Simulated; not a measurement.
# Geometry relaxation of Mo (part 2 of 2)

The same run, continued: Mo (P6₃/mmc, 2 atoms in the cell); DFT, LDA (PW92), plane waves (420 eV) with PAW, scalar-relativistic, no spin polarisation; cutoff 420 eV, 13×13×7 k-mesh, Fermi–Dirac smearing of 0.1 eV. The structure was built on a prototype by a generator; it need not be a known phase.

### Output, continued
```
SCF iter   1: F=—  HF=-9684.863382 eV  |F-HF|=—  |Δ(HF+E_count)|=         —  Δρ=3.10e-5  dr2=1.30e-7  ethr=5.06e-10  ⟨swp⟩=3.6  Hψ=9981  notcnv=0
preconditioner: auto → Kerker (q_TF=auto, 2.688 Å⁻¹)  [metal: Δε(μ)=0.017 eV  Ē_g=8.281 eV  σ=0.100 eV  W_gap=0.04  n_scr=10 (ndim 8)  ℏωp=23.2 eV  f_vac=0.000  D(μ)=2.76/eV (n_scr^D=36)]
iter 2 did not close the SCF: its close was put off for the readings that it lacked (scf_convergence_deferred on its scf_iter line)
SCF iter   2: F=-9684.863382 eV  HF=-9684.863382 eV  |F-HF|=4.85e-9  |Δ(HF+E_count)|=   7.80e-9  Δρ=1.75e-5  dr2=4.24e-8  ethr=4.63e-10  ⟨swp⟩=1.0  Hψ=1848  notcnv=0
iter 3 did not close the SCF: its close was put off for the readings that it lacked (scf_convergence_deferred on its scf_iter line)
SCF iter   3: F=-9684.863382 eV  HF=-9684.863382 eV  |F-HF|=1.06e-10  |Δ(HF+E_count)|=  4.44e-10  Δρ=1.71e-6  dr2=5.27e-10  ethr=1.52e-10  ⟨swp⟩=2.0  Hψ=2748  notcnv=0
iter 4 did not close the SCF: its close was put off for the readings that it lacked (scf_convergence_deferred on its scf_iter line)
SCF iter   4: F=-9684.863382 eV  HF=-9684.863382 eV  |F-HF|=5.46e-12  |Δ(HF+E_count)|=  2.00e-11  Δρ=1.56e-7  dr2=4.10e-12  ethr=1.88e-12  ⟨swp⟩=2.6  Hψ=2884  notcnv=0
iter 5 did not close the SCF: its close was put off for the readings that it lacked (scf_convergence_deferred on its scf_iter line)
SCF iter   5: F=-9684.863382 eV  HF=-9684.863382 eV  |F-HF|=1.82e-12  |Δ(HF+E_count)|=  3.64e-12  Δρ=3.18e-8  dr2=1.23e-13  ethr=1.00e-12  ⟨swp⟩=1.0  Hψ=1848  notcnv=0
SCF iter   6: F=-9684.863382 eV  HF=-9684.863382 eV  |F-HF|=0.00e0  |Δ(HF+E_count)|=  1.82e-12  Δρ=5.27e-9  dr2=5.73e-15  ethr=1.00e-12  ⟨swp⟩=1.0  Hψ=4032  notcnv=0
SCF 8 converged in 6 iterations: F = -9684.863382 eV  dr2 = 5.73e-15
relax step   8: F+E_penalty+E_count = -9684.86338195 eV  Δ(F+E_penalty+E_count) = -5.780e-6 eV  max|allowed force component| = 4.973e-17 eV/Å  Δτ_max = 0.0000 Å  P = -0.001 GPa  Ω = 30.640 Å³  energy of the carried Pulay correction = +3.952e-5 eV  (6 SCF iters, dr2 threshold 5.71e-8 eV, accepted)
Initial wavefunctions: pseudopotential atomic-orbital guess (no wavefunctions were taken with the density)
iter 1 solved again at ethr=4.02e-8 eV; its pass at ethr=3.10e-3 eV (dr2=1.12e-5 eV) is discarded
SCF iter   1: F=—  HF=-9684.863410 eV  |F-HF|=—  |Δ(HF+E_count)|=         —  Δρ=1.24e-4  dr2=1.31e-7  ethr=4.02e-8  ⟨swp⟩=3.0  Hψ=12905  notcnv=0
preconditioner: auto → Kerker (q_TF=auto, 2.688 Å⁻¹)  [metal: Δε(μ)=0.016 eV  Ē_g=8.281 eV  σ=0.100 eV  W_gap=0.04  n_scr=10 (ndim 8)  ℏωp=23.2 eV  f_vac=0.000  D(μ)=2.76/eV (n_scr^D=36)]
SCF iter   2: F=—  HF=-9684.863411 eV  |F-HF|=—  |Δ(HF+E_count)|=   4.74e-7  Δρ=6.34e-5  dr2=3.49e-8  ethr=4.69e-10  ⟨swp⟩=1.6  Hψ=1936  notcnv=0
SCF iter   3: F=—  HF=-9684.863411 eV  |F-HF|=—  |Δ(HF+E_count)|=   3.62e-7  Δρ=6.78e-7  dr2=3.12e-11  ethr=1.25e-10  ⟨swp⟩=1.0  Hψ=1848  notcnv=0
iter 4 did not close the SCF: its close was put off for the readings that it lacked (scf_convergence_deferred on its scf_iter line)
SCF iter   4: F=-9684.863411 eV  HF=-9684.863411 eV  |F-HF|=0.00e0  |Δ(HF+E_count)|=  2.00e-11  Δρ=1.00e-7  dr2=5.97e-13  ethr=1.00e-12  ⟨swp⟩=1.8  Hψ=2234  notcnv=0
iter 5 did not close the SCF: its close was put off for the readings that it lacked (scf_convergence_deferred on its scf_iter line)
SCF iter   5: F=-9684.863411 eV  HF=-9684.863411 eV  |F-HF|=1.82e-12  |Δ(HF+E_count)|=  3.64e-12  Δρ=2.05e-8  dr2=5.67e-14  ethr=1.00e-12  ⟨swp⟩=1.0  Hψ=1848  notcnv=0
iter 6 did not close the SCF: its close was put off for the readings that it lacked (scf_convergence_deferred on its scf_iter line)
SCF iter   6: F=-9684.863411 eV  HF=-9684.863411 eV  |F-HF|=1.82e-12  |Δ(HF+E_count)|=  3.64e-12  Δρ=3.79e-9  dr2=2.58e-15  ethr=1.00e-12  ⟨swp⟩=1.0  Hψ=1848  notcnv=0
iter 7 did not close the SCF: its close was put off for the readings that it lacked (scf_convergence_deferred on its scf_iter line)
SCF iter   7: F=-9684.863411 eV  HF=-9684.863411 eV  |F-HF|=1.82e-12  |Δ(HF+E_count)|=  1.82e-12  Δρ=5.82e-10  dr2=7.61e-17  ethr=1.00e-12  ⟨swp⟩=1.0  Hψ=1848  notcnv=0
SCF iter   8: F=-9684.863411 eV  HF=-9684.863411 eV  |F-HF|=3.64e-12  |Δ(HF+E_count)|=  1.82e-12  Δρ=8.18e-11  dr2=8.08e-19  ethr=1.00e-12  ⟨swp⟩=1.7  Hψ=4265  notcnv=0
SCF 9 converged in 8 iterations: F = -9684.863411 eV  dr2 = 8.08e-19
relax step   9: F+E_penalty+E_count = -9684.86341126 eV  Δ(F+E_penalty+E_count) = -2.930e-5 eV  max|allowed force component| = 5.031e-17 eV/Å  Δτ_max = 0.0000 Å  P = +0.005 GPa  Ω = 30.640 Å³  stress off target by 1.88e-2 GPa  SCF on the basis re-selected at this cell (its energy is not comparable with the rows above)  (8 SCF iters)
```

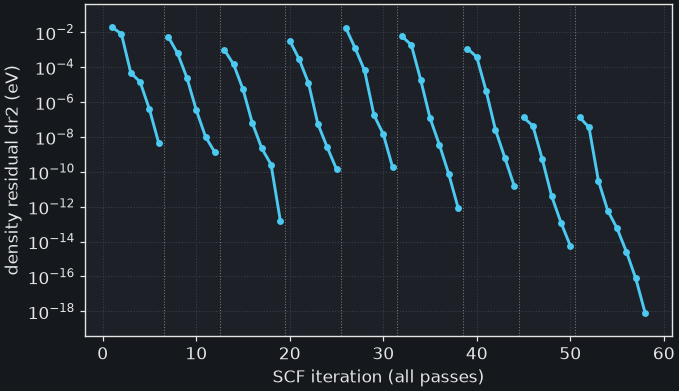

Convergence of the self-consistent field: density residual dr2 against the SCF iteration. The dotted lines part the SCF passes of the relaxation: geometry steps, rejected trials and re-solves on a re-selected basis. The 9 passes take 6 to 8 iterations each, 58 in all.

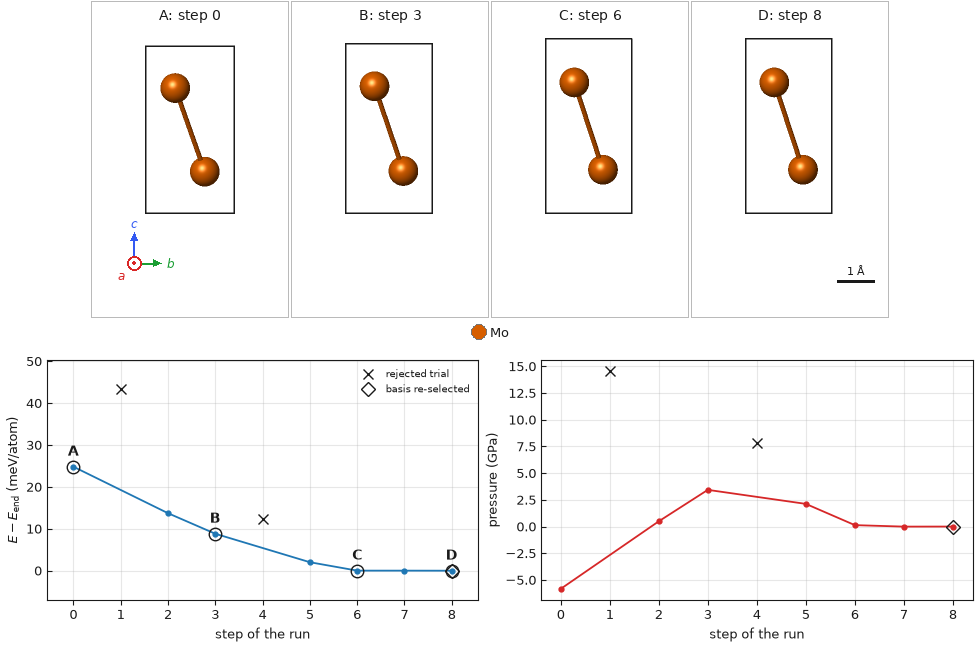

Frames of the relaxation (ball-and-stick view of the cell of the calculation, along the a axis) above the curves, on which the letters mark them (the first geometry is step 0 here and step 1 in the log).

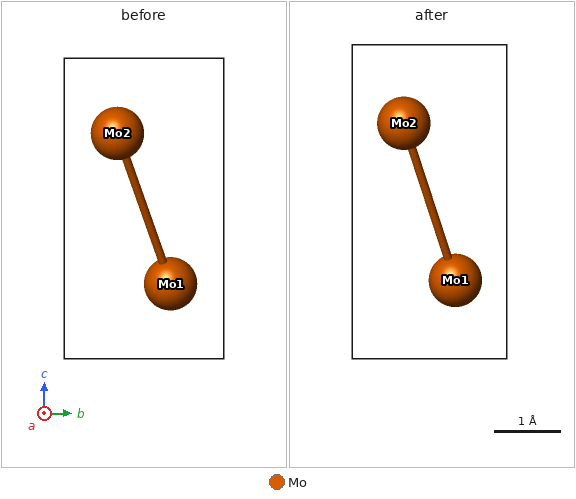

Before (left) and after (right) the relaxation, at one scale (ball-and-stick view of the cell of the calculation, along the a axis). No atom moves by more than 0.005 Å relative to the cell. The volume changes by −1.7 %, with a = b 2.804 → 2.719 Å (−3.0 %), c 4.579 → 4.784 Å (+4.5 %). Among the contacts that change: Mo1–Mo1 2.804 → 2.719 Å, Mo1–Mo2 2.804 → 2.861 Å. The space group stays P6_3/mmc (No. 194). Over 7 geometry steps the energy falls by 24.8 meV per atom. All forces vanish by symmetry, so only the cell relaxes. The pressure goes from −5.83 to 0.00 GPa. The line search rejected the trial steps at points 1, 4 (counted from 0) and went back. A last SCF at the same geometry on a re-selected plane-wave basis shifts the energy by next to nothing (0.0 meV per atom). (Atoms are counted from 1 in the order of the input.)

```
basis re-selected at this cell: Δ(F+E_penalty+E_count) = -2.930e-5 eV, ΔP = +0.006 GPa vs the last step (what re-selecting the basis moved, of the pressure what is left beyond the Pulay correction that the steps carried, after the strain that the cell walked since its last selection, with what the two solves' SCF thresholds leave and, on support functions, any second-order correction that the steps lacked; it is no measure of the basis error at this ecutwfc). This SCF's stress stands 1.88e-2 GPa from its target on what of the cell is left free (relax.cell.stress_tol is 5.00e-2 GPa) and its largest allowed force component is 5.03e-17 eV/Å (relax.f_tol is 1.00e-2 eV/Å): within both
SCF converged after 8 iterations
Free energy (F): -9684.863411 eV
Harris-Foulkes:  -9684.863411 eV  (|F-HF|=3.64e-12)
Internal energy: -9684.774456 eV  (E = F + TS)
E sigma→0 (E₀):  -9684.818933 eV
Entropy (-TS):   -0.088956 eV (-44.478 meV/atom)
Fermi energy:    20.995212 eV
--- Per-component energies (eV) ---
  E_band       = -99.444890
  E_kinetic    = 886.252448
  E_local      = -1560.693545  (includes V_loc(G=0)·N_el)
  E_nonlocal   = 297.171771
  E_hartree    = 515.964555
  E_xc         = -365.598738
  E_vxc        = -458.317022  (∫ρ·V_xc dr)
  E_paw        = -6179.459473  (= ΣΔE_a)
  E_vpaw       = -295.787712  (= ΣTr[D̂ρ^β])
  E_aug_tail   = 0.000059  (compensation charges beyond the density's cutoff)
  E_ewald      = -3279.357165
  E_core_change = 0.945632  (= ΣΔE_core)
  E_smearing   = -0.088956  (= −TS)
  E_closure    = 0.000000  (closes the sum)
  Σ components = -9684.863411   (vs F -9684.863411, Δ=0.00e0)
--- Forces (eV/Å), atoms counted from 1 ---
  atom   1  Mo    -0.00000000     0.00000000     0.00000000
  atom   2  Mo     0.00000000    -0.00000000     0.00000000
  max |Σ_I F_I| component: 1.85e-17 eV/Å
--- Stress (GPa, compression-positive) ---
       -0.002028       0.000000       0.000000
       -0.000000      -0.002028      -0.000000
        0.000000      -0.000000       0.018764
  P = ⅓ Tr σ = 0.0049 GPa (0.049 kbar)
--- Relaxed structure (8 steps of the walk, 6 accepted, 1 SCFs on fresh bases) ---
  F+E_penalty+E_count = -9684.86341126 eV   max|allowed force component| = 5.031e-17 eV/Å   (the final SCF, on the basis selected at the relaxed cell)
  cell:  # Å, volume = 30.6401 Å³
    - [2.719338410875097, -2.9043593239911103e-35, 0.0]
    - [-1.3596692054375485, 2.35501614530464, 0.0]
    - [0.0, 0.0, 4.784462448224174]
  atoms:
    - { symbol: Mo, position: [0.3333333333333333, 0.6666666666666666, 0.24999999999999997] }
    - { symbol: Mo, position: [0.6666666666666666, 0.3333333333333333, 0.7499999999999999] }
```

### Trajectory as extended XYZ (Å, eV, eV/Å), 9 frames, from step=1 to step=9
```
2
Lattice="2.8039 0.0000 0.0000 -1.4020 2.4283 0.0000 0.0000 0.0000 4.5788" Properties=species:S:1:pos:R:3:forces:R:3 step=1 energy=-9684.81375 pressure_GPa=-5.83
Mo    0.0000    1.6188    1.1447    0.0000   0.0000   0.0000
Mo    1.4020    0.8094    3.4341    0.0000   0.0000   0.0000
2
Lattice="2.7166 0.0000 0.0000 -1.3583 2.3527 0.0000 0.0000 0.0000 4.5455" Properties=species:S:1:pos:R:3:forces:R:3 step=2 energy=-9684.77682 pressure_GPa=14.55 accepted=F
Mo    0.0000    1.5685    1.1364    0.0000   0.0000   0.0000
Mo    1.3583    0.7842    3.4091    0.0000   0.0000   0.0000
2
Lattice="2.7661 0.0000 0.0000 -1.3830 2.3955 0.0000 0.0000 0.0000 4.5952" Properties=species:S:1:pos:R:3:forces:R:3 step=3 energy=-9684.83595 pressure_GPa=0.50
Mo    0.0000    1.5970    1.1488    0.0000   0.0000   0.0000
Mo    1.3830    0.7985    3.4464    0.0000   0.0000   0.0000
2
Lattice="2.7382 0.0000 0.0000 -1.3691 2.3714 0.0000 0.0000 0.0000 4.6456" Properties=species:S:1:pos:R:3:forces:R:3 step=4 energy=-9684.84576 pressure_GPa=3.44
Mo    0.0000    1.5809    1.1614    0.0000   0.0000   0.0000
Mo    1.3691    0.7905    3.4842    0.0000   0.0000   0.0000
2
Lattice="2.6798 0.0000 0.0000 -1.3399 2.3208 0.0000 0.0000 0.0000 4.8026" Properties=species:S:1:pos:R:3:forces:R:3 step=5 energy=-9684.83850 pressure_GPa=7.86 accepted=F
Mo    0.0000    1.5472    1.2006    0.0000   0.0000   0.0000
Mo    1.3399    0.7736    3.6019    0.0000   0.0000   0.0000
2
Lattice="2.7240 0.0000 0.0000 -1.3620 2.3591 0.0000 0.0000 0.0000 4.7241" Properties=species:S:1:pos:R:3:forces:R:3 step=6 energy=-9684.85936 pressure_GPa=2.13
Mo    0.0000    1.5727    1.1810    0.0000   0.0000   0.0000
Mo    1.3620    0.7864    3.5431    0.0000   0.0000   0.0000
2
Lattice="2.7188 0.0000 0.0000 -1.3594 2.3545 0.0000 0.0000 0.0000 4.7839" Properties=species:S:1:pos:R:3:forces:R:3 step=7 energy=-9684.86338 pressure_GPa=0.14
Mo    0.0000    1.5697    1.1960    0.0000   0.0000   0.0000
Mo    1.3594    0.7848    3.5880    0.0000   0.0000   0.0000
2
Lattice="2.7193 0.0000 0.0000 -1.3597 2.3550 0.0000 0.0000 0.0000 4.7845" Properties=species:S:1:pos:R:3:forces:R:3 step=8 energy=-9684.86338 pressure_GPa=-0.00
Mo    0.0000    1.5700    1.1961    0.0000   0.0000   0.0000
Mo    1.3597    0.7850    3.5883    0.0000   0.0000   0.0000
2
Lattice="2.7193 0.0000 0.0000 -1.3597 2.3550 0.0000 0.0000 0.0000 4.7845" Properties=species:S:1:pos:R:3:forces:R:3 step=9 energy=-9684.86341 pressure_GPa=0.00
Mo    0.0000    1.5700    1.1961    0.0000   0.0000   0.0000
Mo    1.3597    0.7850    3.5883    0.0000   0.0000   0.0000
```

The run was set up as follows.

### Input
```yaml
crystal:
  lattice:
    - [2.8039216218, 0.0, 0.0]
    - [-1.4019608109, 2.4282673547, 0.0]
    - [0.0, 0.0, 4.5788040084]
  atoms:
    - { symbol: Mo, position: [0.3333333333, 0.6666666667, 0.25] }
    - { symbol: Mo, position: [0.6666666667, 0.3333333333, 0.75] }
hamiltonian:
  xc: lda
  pseudopotentials:
    kind: paw
    paw:
      Mo: "pseudopotentials/Mo.paw"
basis:
  ecutwfc: 420
  fft_grid_basis: typed
kpoints:
  mp_grid: { grid: [13, 13, 7], shift: [0, 0, 0] }
magnetization:
  spin_polarized: false
scf:
  occupations: { method: fermi_dirac, width: 0.1 }
relax:
  max_steps: 60
  f_tol: 0.01
  cell: {}
```

### Results in brief

```json
{"quantity": "outcome", "value": "converged"}
{"quantity": "space group (tolerance 0.01 Å)", "value": "P6₃/mmc (194)"}
{"quantity": "electrons treated", "value": "28"}
{"quantity": "free energy", "value": "−9684.8634 eV"}
{"quantity": "Fermi energy", "value": "20.995 eV"}
{"quantity": "pressure", "value": "0.00 GPa"}
{"quantity": "final volume", "value": "30.64 Å³"}
{"quantity": "largest force (length of the vector) at the end", "value": "under 0.001 eV/Å"}
{"quantity": "final cell", "value": "a = 2.719 Å, b = 2.719 Å, c = 4.784 Å, α = 90.00°, β = 90.00°, γ = 120.00°"}
{"quantity": "hardware", "value": "2 threads of Arm Neoverse N1, 24 GiB of memory available, shared host"}
{"quantity": "wall time", "value": "18 s (CPU time 34 s)"}
{"quantity": "peak memory", "value": "0.33 GiB"}
```

Warnings of the run: the PAW datasets were made with another functional.
